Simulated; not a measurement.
# Band-structure calculation of GaP (part 2 of 2)

Continued. System: GaP (I-4m2, 2 atoms in the cell). Method: DFT, HSE06, plane waves, PAW, no spin polarisation; cutoff 420 eV, 6×6×6 k-mesh, fixed occupations. The structure was built on a prototype by a generator. The geometry comes from this level: r2SCAN (a point of a series of strains). It belongs to a series of runs on one base structure; here: uniaxial_z strain -0.7%.

Geometry of the input (Å; fractional positions):
```
0.0000  2.7254  2.7077
2.7254  0.0000  2.7077
2.7254  2.7254  0.0000
Ga 0.0000  0.0000  0.0000
P  0.2500  0.2500  0.2500
```

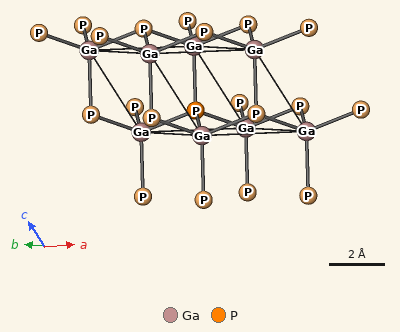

The structure (ball-and-stick view of the reduced cell, seen at an oblique angle; neighbours outside the cell are drawn fainter).

### File bands.tsv
```
# k_distance	band_0	band_1	band_2	band_3	band_4	band_5	band_6	band_7	band_8	band_9	band_10	band_11	band_12
# fermi_ev = 6.758172
# lock_threshold_ev = 1e-6
# [0, 0, 0] at k_distance = 0.000000
# [-0.5, -0.5, 0] at k_distance = 1.160251
# [-0.375, -0.375, 0.25] at k_distance = 1.567795
# [-0.375, 0, 0.375] at k_distance = 2.274454
# [0, 0, 0.5] at k_distance = 2.981113
# [-0.5, -0.25, 0.25] at k_distance = 3.798872
# [0.424479, 0.424479, 0] at k_distance = 6.020202
# levels_relative_to = fermi_ev
# free_energy_ev = -4540.597260
# largest_residual_norms_ev = 9.587e-4 1.286e-3 1.296e-3 9.135e-4 1.347e-3 3.930e-4 2.957e-4 5.550e-4 5.562e-4 1.107e-3 9.785e-4 7.791e-4 1.010e-3
0.000000	-17.143725	-17.143725	-17.141876	-17.040611	-17.039358	-13.856339	-0.038662	-0.038662	0.000000	2.831945	4.733174	4.746790	4.746790
1.160251	-17.236594	-17.082840	-17.082840	-17.073015	-17.019673	-10.599751	-7.359557	-3.008849	-3.008849	2.219541	2.489388	12.066278	12.066278
1.567795	-17.220798	-17.099149	-17.091286	-17.059087	-17.028172	-10.651510	-7.125424	-4.342142	-2.532529	2.843888	5.671563	9.437079	9.440043
2.274454	-17.220956	-17.099225	-17.090850	-17.057235	-17.029803	-10.666786	-7.156462	-4.345066	-2.482793	2.902509	5.751589	9.396590	9.463098
2.981113	-17.200679	-17.119638	-17.118545	-17.035582	-17.033377	-11.607615	-7.301161	-1.277662	-1.219664	2.505291	5.556199	5.613287	9.233540
3.798872	-17.217262	-17.107402	-17.086036	-17.055605	-17.031715	-10.520425	-7.130987	-3.957627	-3.751587	5.459223	5.954499	6.983709	7.096752
6.020202	-17.232121	-17.086334	-17.086334	-17.070916	-17.020768	-10.988935	-6.845096	-2.900816	-2.900816	2.184885	2.806351	11.148187	11.148187
```

### File rho_z.tsv
```
# z_ang	rho[e/angstrom^3]
# format = dft-planar-average/11
# lattice	0.000000000	2.725399295	2.707684199
# lattice	2.725399295	0.000000000	2.707684199
# lattice	2.725399295	2.725399295	0.000000000
# sites	2
# site	31	0.000000000	0.000000000	0.000000000
# site	15	1.362699647	1.362699647	1.353842100
0.000000	1.513279e0
0.142752	1.383461e0
0.285503	1.049300e0
0.428255	7.290110e-1
0.571007	5.254071e-1
0.713759	4.175294e-1
0.856510	3.565166e-1
0.999262	3.143875e-1
1.142014	2.827326e-1
1.284766	2.591700e-1
1.427517	2.406511e-1
1.570269	2.228769e-1
1.713021	2.025551e-1
1.855772	1.798834e-1
1.998524	1.573115e-1
2.141276	1.377372e-1
2.284028	1.230645e-1
2.426779	1.138740e-1
2.569531	1.108515e-1
2.712283	1.151898e-1
2.855035	1.294945e-1
2.997786	1.589491e-1
3.140538	2.163462e-1
3.283290	3.339157e-1
3.426041	5.635618e-1
3.568793	9.269098e-1
3.711545	1.318288e0
```

### File v_z.tsv
```
# z_ang	v_es[eV]	v_tot[eV]
# format = dft-planar-average/11
# xc	hse06
# density_cutoff_ev	1680
# datasets	Ga=:simpson_from_first_knot:soft:fock:shift=0	P=:simpson_from_first_knot:soft:fock:shift=0
# lattice	0.000000000	2.725399295	2.707684199
# lattice	2.725399295	0.000000000	2.707684199
# lattice	2.725399295	2.725399295	0.000000000
# sites	2
# site	31	0.000000000	0.000000000	0.000000000
# site	15	1.362699647	1.362699647	1.353842100
0.000000	1.439379e0	-7.873693e0
0.142752	3.124873e-1	-9.222061e0
0.285503	-9.719303e-1	-1.063047e1
0.428255	-2.186643e0	-1.188277e1
0.571007	-3.071046e0	-1.273045e1
0.713759	-3.432934e0	-1.297941e1
0.856510	-3.191216e0	-1.254819e1
0.999262	-2.398806e0	-1.149607e1
1.142014	-1.203682e0	-9.970793e0
1.284766	2.668917e-1	-8.118753e0
1.427517	1.996889e0	-6.002278e0
1.570269	3.916353e0	-3.715716e0
1.713021	5.808135e0	-1.467194e0
1.855772	7.412868e0	4.845057e-1
1.998524	8.553203e0	1.933886e0
2.141276	9.223955e0	2.848862e0
2.284028	9.536582e0	3.335090e0
2.426779	9.555050e0	3.442339e0
2.569531	9.289038e0	3.173012e0
2.712283	8.702212e0	2.522095e0
2.855035	7.793227e0	1.479772e0
2.997786	6.716794e0	1.229636e-1
3.140538	5.654810e0	-1.387648e0
3.283290	4.701759e0	-2.875622e0
3.426041	3.859196e0	-4.248943e0
3.568793	3.090515e0	-5.497714e0
3.711545	2.330386e0	-6.664454e0
```

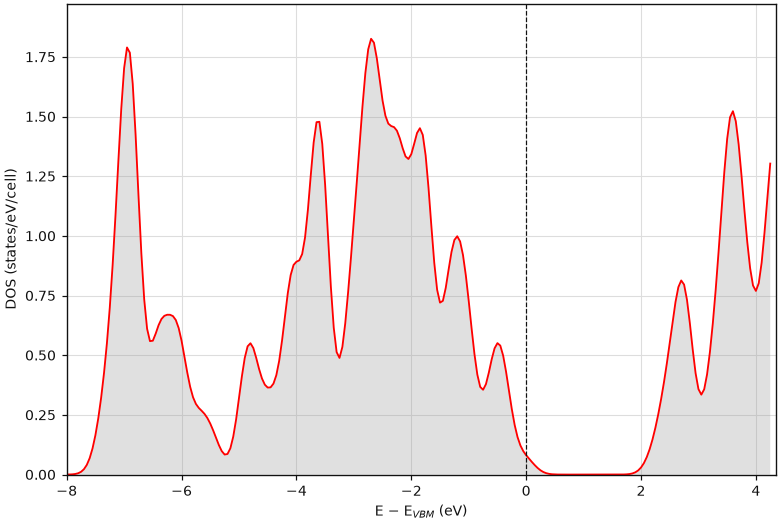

Density of states (the curve is built from the levels of the k mesh with Gaussians 0.4 eV wide, which also blur the band edges), with energies from the valence-band top. There is a gap of 2.22 eV on the k-point mesh. Small ripples come from the finite k-point mesh.

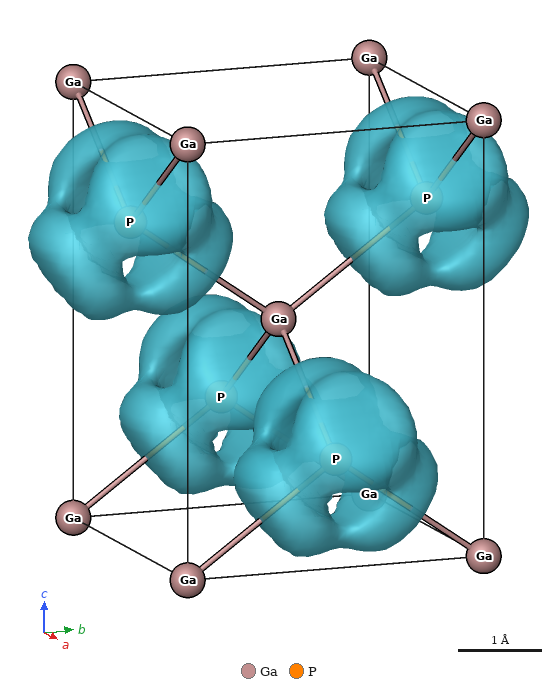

Isosurface of the ELF at 0.75 (cyan), seen slightly off an axis. Core shells and regions of very low density are left out. Sticks mark near contacts. The outline is the cell set on symmetry axes. Profiles from the grid: Ga–P (2.36 Å): the ELF is about 0.80 at the midpoint. Core electrons are frozen (PAW), so the fields are smoothed inside the atomic spheres.

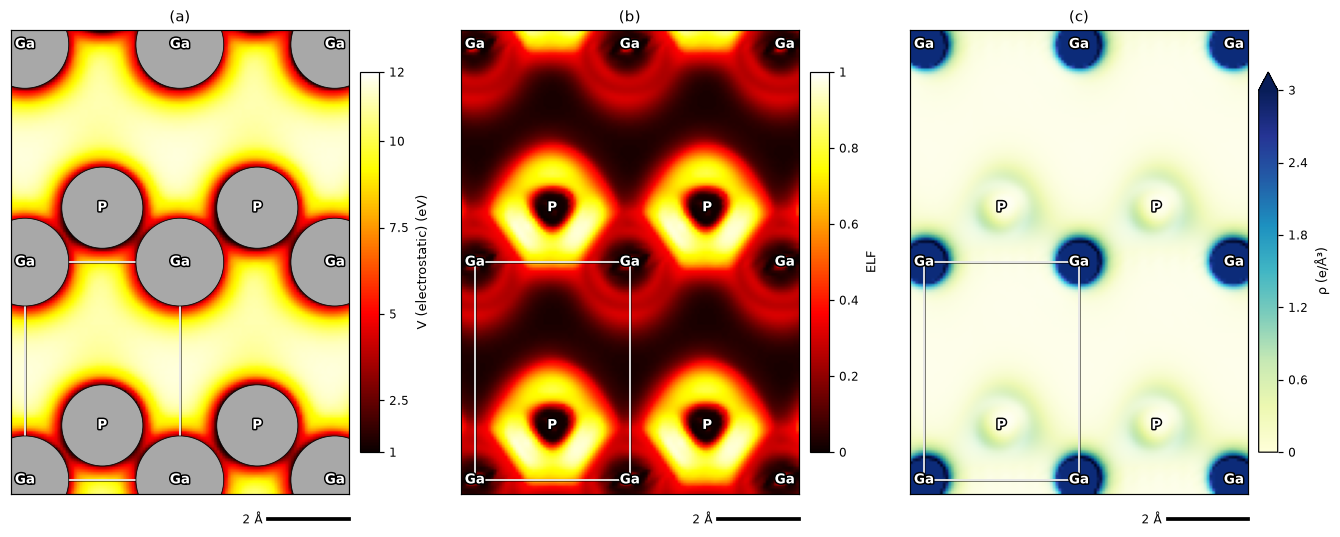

(a) electrostatic potential energy of an electron; (b) ELF; (c) valence pseudo-density on the (100) plane of the conventional cell. Grey discs, where drawn, cover atomic cores. The plane passes through Ga and P nuclei. Ga–P (2.36 Å): ρ at the midpoint is about 0.56 e/Å³; the ELF is about 0.80 at the midpoint. Away from the nuclei the density in this plane falls to 0.02 e/Å³ at its lowest. The strong features right at Ga lie inside the PAW spheres (semicore, d or f shells) and say nothing about bonding. Outside the cores the potential energy rises away from the atoms and is highest about 2.3 Å from the nearest atoms; outside the discs it spans about 10 eV, and its zero is arbitrary.

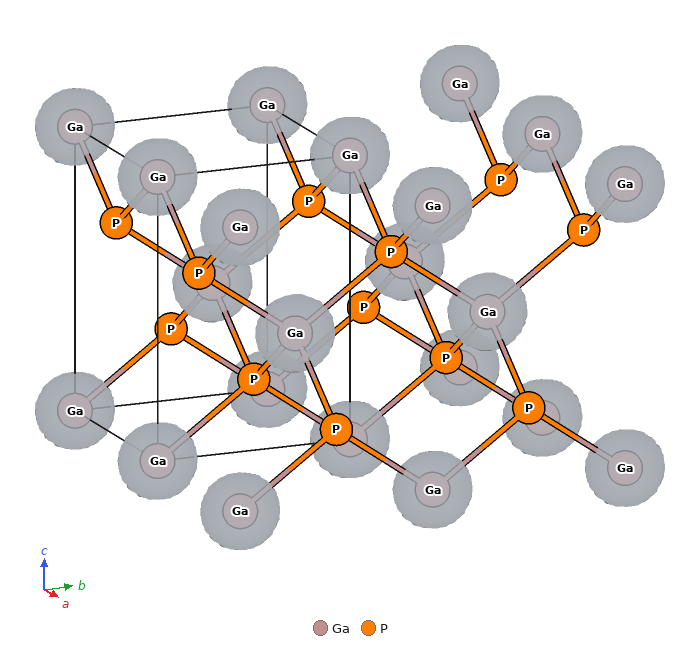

Isosurface of the valence charge density (pseudo) at 1 e/Å³ (grey), seen slightly off an axis. Sticks mark near contacts. The outline is the cell set on symmetry axes. At this value the density breaks into separate islands; it holds about 50 % of the electrons treated as valence (semicore included). It is pinched off along the Ga–P (2.36 Å) contacts. On the grid the lowest density along these lines, outside the cores, is 0.54 e/Å³ (Ga–P, 2.36 Å).

### Key numbers

- outcome: converged
- space group (tolerance 0.01 Å): I-4m2 (119)
- electrons treated: 18
- free energy: −4540.5973 eV
- Fermi energy: 6.758 eV
- gap on the k-point mesh: 2.22 eV
- pressure: 1.32 GPa
- largest force (length of the vector): under 0.001 eV/Å
- wall time: 33 s (CPU time 1.9 min)
- peak memory: 1.3 GiB

### Notes

The program warns: the exchange loop's threshold is looser than advised for the stress; the SCF threshold is looser than advised for the printed stress.

Hardware used: 4 threads of Intel Xeon Platinum 8259CL (Skylake/Cascade Lake). The host was shared with other jobs. The program was a development build.
